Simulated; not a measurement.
**Geometry relaxation of WSi₂**

- system: WSi₂ (I4/mmm, 3 atoms in the cell)
- method: DFT, PBE, PAW with the program's default frozen-core files, scalar-relativistic, no spin polarisation

Its volume is 0.94 times that of the source entry. It belongs to a series of runs on one base structure; here: shape and atoms relaxed at 0.94 of the volume. Figures and captions count atoms from 1; the log counts them from 0 in places.

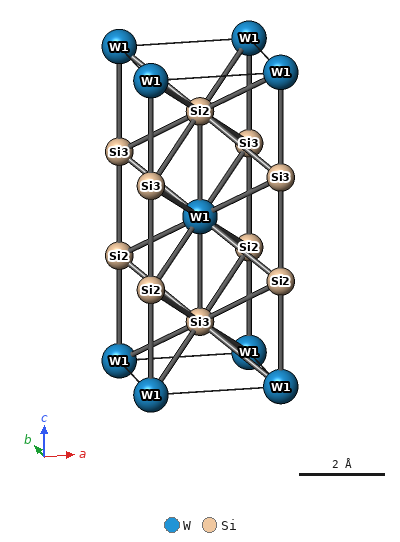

Fig. 1: The input geometry (ball-and-stick view of the cell 2 times as large as that of the calculation, set on its symmetry axes, seen slightly off an axis; atoms are numbered from 1 in the order of the input). Near neighbours in the crystal (not all of them lie inside the picture): W has 10 Si at 2.57 to 2.58 Å; Si has 5 Si at 2.55 to 2.59 Å and 5 W at 2.57 to 2.58 Å.

The input:
```yaml
crystal:
  lattice:
    - [-1.5813805128, 1.5813805128, 3.8545813693]
    - [1.5813805128, -1.5813805128, 3.8545813693]
    - [1.5813805128, 1.5813805128, -3.8545813693]
  atoms:
    - { symbol: W, position: [0.0, 0.0, 0.0] }
    - { symbol: Si, position: [0.3345059879, 0.3345059879, 0.0] }
    - { symbol: Si, position: [-0.3345059879, -0.3345059879, 0.0] }
kpoints:
  mp_grid: { grid: [14, 14, 14] }
scf:
  occupations: { method: fermi_dirac, width: 0.1 }
hamiltonian:
  xc: pbe
  pseudopotentials: { kind: paw }
output:
  forces: true
  stress: true
relax:
  f_tol: 0.005
  max_steps: 30
  cell: { stress_tol: 0.04, fix: [volume] }
```

Hardware: 1 thread of AMD EPYC (Zen 3), 32 GiB of memory available, shared host.

Launch command:
```bash
dft run input.yaml --threads 1 --pin off --max-ram 3072MiB --backend cpu --events-out ev --progress --plain --runs-dir out
```

The program's output:
```
Engine: dft, x86_64-unknown-linux-gnu
Pseudopotentials: kind: paw
Pseudopotential: W, paw, valence charge 14, recommended cutoff 420 eV (normal), W.paw
Pseudopotential: Si, paw, valence charge 4, recommended cutoff 420 eV (normal), Si.paw
Functional definition: PBE
  parameter kappa = 0.804
  parameter beta = 0.06672455060314922
  exchange = pbe_x(kappa = kappa, mu = beta*pi^2/3)
  correlation = pbe_c(beta = beta)
Crystal: 3 atoms, lattice volume = 38.558 Å³
Basis set: ecut = 420 eV, 761 PW (Γ), exchange–correlation on 60×60×60 points (8 copies of the dense FFT grid, shifted against one another)
Bands: 15, of which v1, the nominal top of the filled ones, is band 11 counted from 1 (10 counted from 0)
Symmetry: 16 space group operations
Space group: I4/mmm (ITA 139), of the structure as read, at distance tolerance 3.4e-5 Å
k-points: 244 of 2744
Non-local potential: W, projectors of the file, l = 0: 3, l = 1: 2, l = 2: 2, l = 3: 1
Non-local potential: Si, projectors of the file, l = 0: 2, l = 1: 2, l = 2: 2
PAW form: soft (Blöchl's): semilocal exchange-correlation on the pseudo side does not see the compensation charge
PAW one-centre angular grid: W, 590 points (default); XC on 64 Gauss nodes
PAW one-centre angular grid: Si, 110 points (default); XC on 64 Gauss nodes
Initial density: superposition of atomic densities (neutral atoms: chi_scale 0, normalization atom), corrected by the library's trained network
Initial wavefunctions: pseudopotential atomic-orbital guess
Functional: x = pbe(κ = 0.804, μ = 0.2195149727645171), c = pbe(β = 0.06672455060314922)
SCF iter   1: F=—  HF=-11657.351367 eV  |F-HF|=—  |Δ(HF+E_count)|=         —  Δρ=3.71e-3  dr2=2.86e-3  ethr=1.77e-3  ⟨swp⟩=5.0  Hψ=21186  notcnv=0
preconditioner: auto → Kerker (q_TF=auto, 2.485 Å⁻¹)  [metal: Δε(μ)=0.038 eV  Ē_g=8.463 eV  σ=0.100 eV  W_gap=0.10  n_scr=10 (ndim 8)  ℏωp=22.4 eV  f_vac=0.000  D(μ)=0.26/eV (n_scr^D=0)]
SCF iter   2: F=—  HF=-11657.351421 eV  |F-HF|=—  |Δ(HF+E_count)|=   5.36e-5  Δρ=2.15e-3  dr2=1.14e-3  ethr=1.30e-5  ⟨swp⟩=1.0  Hψ=5613  notcnv=0
SCF iter   3: F=—  HF=-11657.351367 eV  |F-HF|=—  |Δ(HF+E_count)|=   5.40e-5  Δρ=2.17e-4  dr2=1.71e-5  ethr=5.18e-6  ⟨swp⟩=2.2  Hψ=5022  notcnv=0
SCF iter   4: F=—  HF=-11657.351365 eV  |F-HF|=—  |Δ(HF+E_count)|=   1.41e-6  Δρ=6.59e-5  dr2=1.79e-6  ethr=7.76e-8  ⟨swp⟩=2.1  Hψ=5275  notcnv=0
SCF iter   5: F=—  HF=-11657.351365 eV  |F-HF|=—  |Δ(HF+E_count)|=   3.01e-7  Δρ=1.65e-5  dr2=1.32e-7  ethr=8.13e-9  ⟨swp⟩=2.2  Hψ=5312  notcnv=0
SCF iter   6: F=-11657.351365 eV  HF=-11657.351365 eV  |F-HF|=1.62e-9  |Δ(HF+E_count)|=   1.47e-8  Δρ=2.89e-6  dr2=3.39e-9  ethr=4.55e-10  ⟨swp⟩=4.1  Hψ=11695  notcnv=0
SCF 1 converged in 6 iterations: F = -11657.351365 eV  dr2 = 3.39e-9
  greatest PAW one-centre occupation: 0.999 electrons in one spin orbital (limit 2), on the W atom at site 0 (counted from 0), in its partial waves of l = 0
relax step   1: F+E_penalty+E_count = -11657.35136491 eV  Δ(F+E_penalty+E_count) = +0.000e0 eV  max|allowed force component| = 1.692e-1 eV/Å  Δτ_max = 0.0000 Å  P = +15.671 GPa  Ω = 38.558 Å³  fix = [volume]  reactions: volume +15.671 GPa  (6 SCF iters, dr2 threshold 1.00e-7 eV, accepted)
Initial density: handed on by an earlier stage of this run
Initial wavefunctions: those handed on with the density
iter 1 solved again at ethr=6.32e-7 eV; its pass at ethr=3.10e-3 eV (dr2=1.39e-4 eV) is discarded
SCF iter   1: F=—  HF=-11657.353247 eV  |F-HF|=—  |Δ(HF+E_count)|=         —  Δρ=7.53e-4  dr2=1.71e-4  ethr=6.32e-7  ⟨swp⟩=2.2  Hψ=22399  notcnv=0
preconditioner: auto → Kerker (q_TF=auto, 2.485 Å⁻¹)  [metal: Δε(μ)=0.027 eV  Ē_g=8.458 eV  σ=0.100 eV  W_gap=0.07  n_scr=10 (ndim 8)  ℏωp=22.4 eV  f_vac=0.000  D(μ)=0.27/eV (n_scr^D=0)]
SCF iter   2: F=—  HF=-11657.353209 eV  |F-HF|=—  |Δ(HF+E_count)|=   3.79e-5  Δρ=4.14e-4  dr2=5.21e-5  ethr=6.32e-7  ⟨swp⟩=1.0  Hψ=3681  notcnv=0
SCF iter   3: F=—  HF=-11657.353189 eV  |F-HF|=—  |Δ(HF+E_count)|=   1.96e-5  Δρ=6.15e-5  dr2=1.73e-6  ethr=2.37e-7  ⟨swp⟩=2.3  Hψ=5575  notcnv=0
SCF iter   4: F=-11657.353189 eV  HF=-11657.353189 eV  |F-HF|=2.65e-8  |Δ(HF+E_count)|=   5.16e-7  Δρ=1.56e-5  dr2=7.27e-8  ethr=1.36e-9  ⟨swp⟩=5.0  Hψ=12702  notcnv=0
SCF 2 converged in 4 iterations: F = -11657.353189 eV  dr2 = 7.27e-8
relax step   2: F+E_penalty+E_count = -11657.35318864 eV  Δ(F+E_penalty+E_count) = -1.824e-3 eV  max|allowed force component| = 4.124e-2 eV/Å  Δτ_max = 0.0057 Å  P = +15.401 GPa  Ω = 38.558 Å³  energy of the carried Pulay correction = -6.290e-18 eV  fix = [volume]  reactions: volume +15.401 GPa  (4 SCF iters, dr2 threshold 3.00e-7 eV, accepted)
iter 1 solved again at ethr=1.04e-7 eV; its pass at ethr=3.10e-3 eV (dr2=2.28e-5 eV) is discarded
SCF iter   1: F=—  HF=-11657.353333 eV  |F-HF|=—  |Δ(HF+E_count)|=         —  Δρ=1.93e-4  dr2=2.88e-5  ethr=1.04e-7  ⟨swp⟩=2.0  Hψ=21900  notcnv=0
preconditioner: auto → Kerker (q_TF=auto, 2.485 Å⁻¹)  [metal: Δε(μ)=0.024 eV  Ē_g=8.458 eV  σ=0.100 eV  W_gap=0.06  n_scr=10 (ndim 8)  ℏωp=22.4 eV  f_vac=0.000  D(μ)=0.27/eV (n_scr^D=0)]
SCF iter   2: F=—  HF=-11657.353330 eV  |F-HF|=—  |Δ(HF+E_count)|=   2.44e-6  Δρ=1.09e-4  dr2=9.27e-6  ethr=1.04e-7  ⟨swp⟩=1.1  Hψ=3772  notcnv=0
SCF iter   3: F=—  HF=-11657.353327 eV  |F-HF|=—  |Δ(HF+E_count)|=   3.41e-6  Δρ=1.88e-5  dr2=3.53e-7  ethr=4.21e-8  ⟨swp⟩=2.3  Hψ=5156  notcnv=0
SCF iter   4: F=-11657.353327 eV  HF=-11657.353327 eV  |F-HF|=4.39e-9  |Δ(HF+E_count)|=   1.18e-7  Δρ=5.49e-6  dr2=9.82e-9  ethr=1.36e-9  ⟨swp⟩=4.3  Hψ=11772  notcnv=0
SCF 3 converged in 4 iterations: F = -11657.353327 eV  dr2 = 9.82e-9
relax step   3: F+E_penalty+E_count = -11657.35332661 eV  Δ(F+E_penalty+E_count) = -1.380e-4 eV  max|allowed force component| = 1.212e-2 eV/Å  Δτ_max = 0.0012 Å  P = +15.400 GPa  Ω = 38.558 Å³  energy of the carried Pulay correction = +4.194e-18 eV  fix = [volume]  reactions: volume +15.400 GPa  (4 SCF iters, dr2 threshold 3.00e-7 eV, accepted)
iter 1 solved again at ethr=1.44e-8 eV; its pass at ethr=3.10e-3 eV (dr2=3.17e-6 eV) is discarded
SCF iter   1: F=—  HF=-11657.353334 eV  |F-HF|=—  |Δ(HF+E_count)|=         —  Δρ=6.53e-5  dr2=3.75e-6  ethr=1.44e-8  ⟨swp⟩=2.0  Hψ=21891  notcnv=0
SCF iter   2: F=—  HF=-11657.353337 eV  |F-HF|=—  |Δ(HF+E_count)|=   3.23e-6  Δρ=3.74e-5  dr2=1.19e-6  ethr=1.44e-8  ⟨swp⟩=1.1  Hψ=3758  notcnv=0
SCF iter   3: F=—  HF=-11657.353336 eV  |F-HF|=—  |Δ(HF+E_count)|=   4.23e-7  Δρ=7.31e-6  dr2=5.44e-8  ethr=5.41e-9  ⟨swp⟩=2.3  Hψ=5084  notcnv=0
SCF iter   4: F=-11657.353336 eV  HF=-11657.353336 eV  |F-HF|=4.24e-10  |Δ(HF+E_count)|=   1.79e-8  Δρ=1.87e-6  dr2=1.06e-9  ethr=1.12e-10  ⟨swp⟩=4.7  Hψ=12052  notcnv=0
SCF 4 converged in 4 iterations: F = -11657.353336 eV  dr2 = 1.06e-9
relax step   4: F+E_penalty+E_count = -11657.35333631 eV  Δ(F+E_penalty+E_count) = -9.705e-6 eV  max|allowed force component| = 2.071e-5 eV/Å  Δτ_max = 0.0005 Å  P = +15.396 GPa  Ω = 38.558 Å³  fix = [volume]  reactions: volume +15.396 GPa  (4 SCF iters, dr2 threshold 2.47e-8 eV, accepted)
Initial wavefunctions: pseudopotential atomic-orbital guess (no wavefunctions were taken with the density)
iter 1 solved again at ethr=1.53e-8 eV; its pass at ethr=3.10e-3 eV (dr2=3.37e-6 eV) is discarded
SCF iter   1: F=—  HF=-11657.353334 eV  |F-HF|=—  |Δ(HF+E_count)|=         —  Δρ=6.33e-6  dr2=2.88e-9  ethr=1.53e-8  ⟨swp⟩=3.1  Hψ=31857  notcnv=0
preconditioner: auto → Kerker (q_TF=auto, 2.485 Å⁻¹)  [metal: Δε(μ)=0.025 eV  Ē_g=8.458 eV  σ=0.100 eV  W_gap=0.06  n_scr=10 (ndim 8)  ℏωp=22.4 eV  f_vac=0.000  D(μ)=0.27/eV (n_scr^D=0)]
SCF iter   2: F=—  HF=-11657.353336 eV  |F-HF|=—  |Δ(HF+E_count)|=   2.95e-6  Δρ=3.40e-6  dr2=8.43e-10  ethr=1.31e-11  ⟨swp⟩=2.6  Hψ=6473  notcnv=0
SCF iter   3: F=—  HF=-11657.353336 eV  |F-HF|=—  |Δ(HF+E_count)|=  8.55e-10  Δρ=4.36e-7  dr2=6.40e-11  ethr=3.83e-12  ⟨swp⟩=2.1  Hψ=6142  notcnv=0
SCF iter   4: F=-11657.353336 eV  HF=-11657.353336 eV  |F-HF|=0.00e0  |Δ(HF+E_count)|=  7.28e-12  Δρ=1.92e-7  dr2=1.13e-11  ethr=1.00e-12  ⟨swp⟩=5.9  Hψ=15252  notcnv=0
SCF 5 converged in 4 iterations: F = -11657.353336 eV  dr2 = 1.13e-11
relax step   5: F+E_penalty+E_count = -11657.35333648 eV  Δ(F+E_penalty+E_count) = -1.646e-7 eV  max|allowed force component| = 3.229e-5 eV/Å  Δτ_max = 0.0000 Å  P = +15.396 GPa  Ω = 38.558 Å³  fix = [volume]  reactions: volume +15.396 GPa  stress off target by 1.40e-3 GPa on what of the cell is left free  SCF on the basis re-selected at this cell (its energy is not comparable with the rows above)  (4 SCF iters)
```

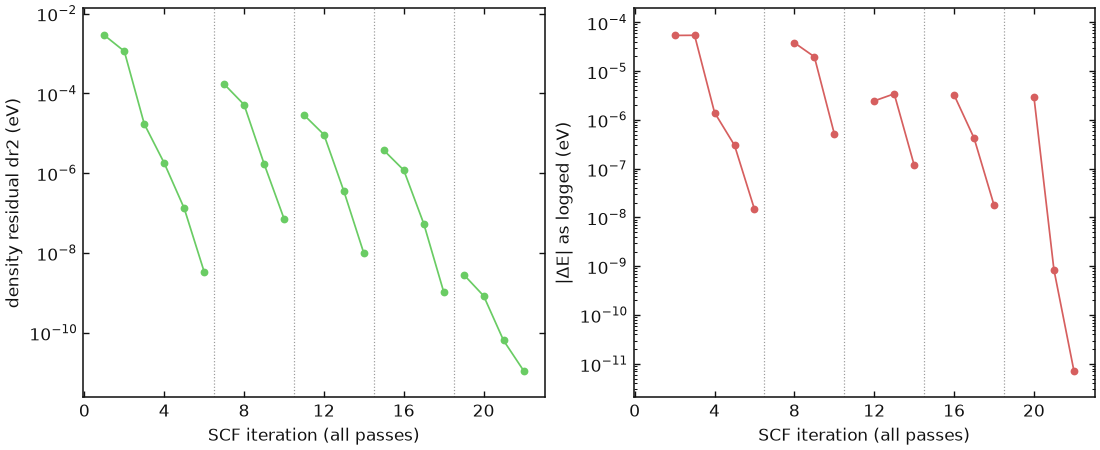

Fig. 2: Convergence of the self-consistent field: density residual dr2 and size of the energy change against the SCF iteration. The dotted lines part the SCF passes of the relaxation: geometry steps, rejected trials and re-solves on a re-selected basis. The 5 passes take 4 to 6 iterations each, 22 in all.

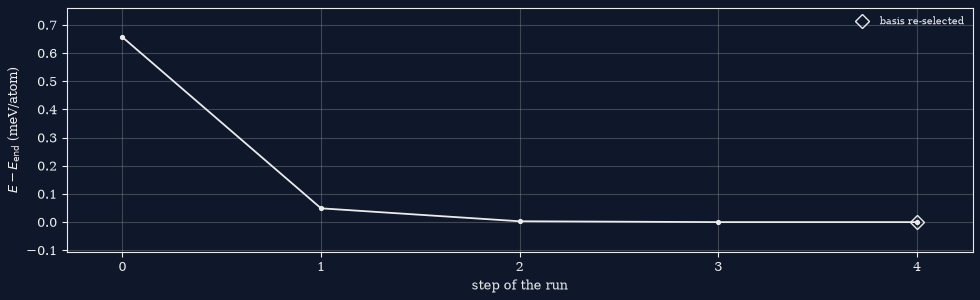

Fig. 3: Progress of the relaxation, step by step (the first geometry is step 0 here and step 1 in the log). The largest moves relative to the cell, 0.007 Å, are those of Si2 and Si3. W stays in place. Distances before and after: Si2–Si3 2.552 → 2.574 Å. The space group stays I4/mmm (No. 139). The energy falls by 0.7 meV per atom in 3 geometry steps. The largest force component goes from 0.17 to under 0.0001 eV/Å. Pressure: 15.67 GPa at the start and 15.40 GPa at the end. A last SCF at the same geometry on a re-selected plane-wave basis shifts the energy by next to nothing (0.0 meV per atom). (Atoms are counted from 1 in the order of the input.)

```
basis re-selected at this cell: Δ(F+E_penalty+E_count) = -1.646e-7 eV, ΔP = -0.000 GPa vs the last step (what re-selecting the basis moved, of the pressure what is left beyond the Pulay correction that the steps carried, after the strain that the cell walked since its last selection, with what the two solves' SCF thresholds leave and, on support functions, any second-order correction that the steps lacked; it is no measure of the basis error at this ecutwfc). This SCF's stress stands 1.40e-3 GPa from its target on what of the cell is left free (relax.cell.stress_tol is 4.00e-2 GPa) and its largest allowed force component is 3.23e-5 eV/Å (relax.f_tol is 5.00e-3 eV/Å): within both
SCF converged after 4 iterations
Free energy (F): -11657.353336 eV
Harris-Foulkes:  -11657.353336 eV  (|F-HF|=0.00e0)
Internal energy: -11657.343736 eV  (E = F + TS)
E sigma→0 (E₀):  -11657.348536 eV
Entropy (-TS):   -0.009601 eV (-3.200 meV/atom)
Fermi energy:    17.698290 eV
--- Per-component energies (eV) ---
  E_band       = -61.565486
  E_kinetic    = 546.490921
  E_local      = -913.813874  (includes V_loc(G=0)·N_el)
  E_nonlocal   = 51.436911
  E_hartree    = 363.266218
  E_xc         = -383.912364
  E_vxc        = -341.197086  (∫ρ·V_xc dr)
  E_paw        = -9588.764308  (= ΣΔE_a)
  E_vpaw       = -131.014752  (= ΣTr[D̂ρ^β])
  E_aug_tail   = -0.000057  (compensation charges beyond the density's cutoff)
  E_ewald      = -1732.047184
  E_smearing   = -0.009601  (= −TS)
  E_closure    = 0.000000  (closes the sum)
  Σ components = -11657.353336   (vs F -11657.353336, Δ=0.00e0)
--- Forces (eV/Å), atoms counted from 1 ---
  atom   1  W      0.00000000     0.00000000    -0.00000000
  atom   2  Si     0.00000000     0.00000000    -0.00003229
  atom   3  Si     0.00000000     0.00000000     0.00003229
  max |Σ_I F_I| component: 9.71e-17 eV/Å
--- Stress (GPa, compression-positive) ---
       15.395081       0.000000      -0.000000
        0.000000      15.395081      -0.000000
        0.000000      -0.000000      15.397176
  P = ⅓ Tr σ = 15.3958 GPa (153.958 kbar)
--- Relaxed structure (4 steps of the walk, 4 accepted, 1 SCFs on fresh bases) ---
  F+E_penalty+E_count = -11657.35333648 eV   max|allowed force component| = 3.229e-5 eV/Å   (the final SCF, on the basis selected at the relaxed cell)
  cell:  # Å, volume = 38.5576 Å³
    - [-1.579034071859534, 1.579034071859534, 3.8660456787570756]
    - [1.579034071859534, -1.579034071859534, 3.8660456787570756]
    - [1.579034071859534, 1.579034071859534, -3.8660456787570756]
  atoms:
    - { symbol: W, position: [-3.750349929465527e-20, -3.750349929465527e-20, 7.453165085091341e-36] }
    - { symbol: Si, position: [0.3335424621046941, 0.3335424621046941, -6.138921430518055e-36] }
    - { symbol: Si, position: [-0.3335424621046941, -0.3335424621046941, -1.3142436545732882e-36] }
```

Trajectory as extended XYZ (Å, eV, eV/Å), 5 frames, from step=1 to step=5:
```
3
Lattice="-1.5814 1.5814 3.8546 1.5814 -1.5814 3.8546 1.5814 1.5814 -3.8546" Properties=species:S:1:pos:R:3:forces:R:3 step=1 energy=-11657.35137 pressure_GPa=15.67
W     0.0000    0.0000    0.0000    0.0000   0.0000   0.0000
Si    0.0000    0.0000    2.5788    0.0000   0.0000  -0.1692
Si    0.0000    0.0000   -2.5788    0.0000   0.0000   0.1692
3
Lattice="-1.5783 1.5783 3.8697 1.5783 -1.5783 3.8697 1.5783 1.5783 -3.8697" Properties=species:S:1:pos:R:3:forces:R:3 step=2 energy=-11657.35319 pressure_GPa=15.40
W     0.0000    0.0000    0.0000    0.0000   0.0000   0.0000
Si    0.0000    0.0000    2.5831    0.0000   0.0000  -0.0412
Si    0.0000    0.0000   -2.5831    0.0000   0.0000   0.0412
3
Lattice="-1.5789 1.5789 3.8668 1.5789 -1.5789 3.8668 1.5789 1.5789 -3.8668" Properties=species:S:1:pos:R:3:forces:R:3 step=3 energy=-11657.35333 pressure_GPa=15.40
W     0.0000    0.0000    0.0000    0.0000   0.0000   0.0000
Si    0.0000    0.0000    2.5800    0.0000   0.0000  -0.0121
Si    0.0000    0.0000   -2.5800    0.0000   0.0000   0.0121
3
Lattice="-1.5790 1.5790 3.8660 1.5790 -1.5790 3.8660 1.5790 1.5790 -3.8660" Properties=species:S:1:pos:R:3:forces:R:3 step=4 energy=-11657.35334 pressure_GPa=15.40
W     0.0000    0.0000    0.0000    0.0000   0.0000   0.0000
Si    0.0000    0.0000    2.5790    0.0000   0.0000   0.0000
Si    0.0000    0.0000   -2.5790    0.0000   0.0000   0.0000
3
Lattice="-1.5790 1.5790 3.8660 1.5790 -1.5790 3.8660 1.5790 1.5790 -3.8660" Properties=species:S:1:pos:R:3:forces:R:3 step=5 energy=-11657.35334 pressure_GPa=15.40
W     0.0000    0.0000    0.0000    0.0000   0.0000   0.0000
Si    0.0000    0.0000    2.5790    0.0000   0.0000   0.0000
Si    0.0000    0.0000   -2.5790    0.0000   0.0000   0.0000
```

Summary:

| quantity | value |
| --- | --- |
| outcome | converged |
| space group (tolerance 0.01 Å) | I4/mmm (139) |
| electrons treated | 22 |
| free energy | −11657.3533 eV |
| Fermi energy | 17.698 eV |
| pressure | 15.40 GPa |
| final volume | 38.56 Å³ |
| largest force (length of the vector) at the end | under 0.001 eV/Å |
| final cell | a = 4.465 Å, b = 4.465 Å, c = 4.465 Å, α = 138.58°, β = 138.58°, γ = 60.02° |
| wall time | 22 s |
| peak memory | 0.5 GiB |

Spin–orbit coupling is left out, which matters for W. The cell is under a pressure of 15.4 GPa at this level, so it is not at its volume of zero pressure.
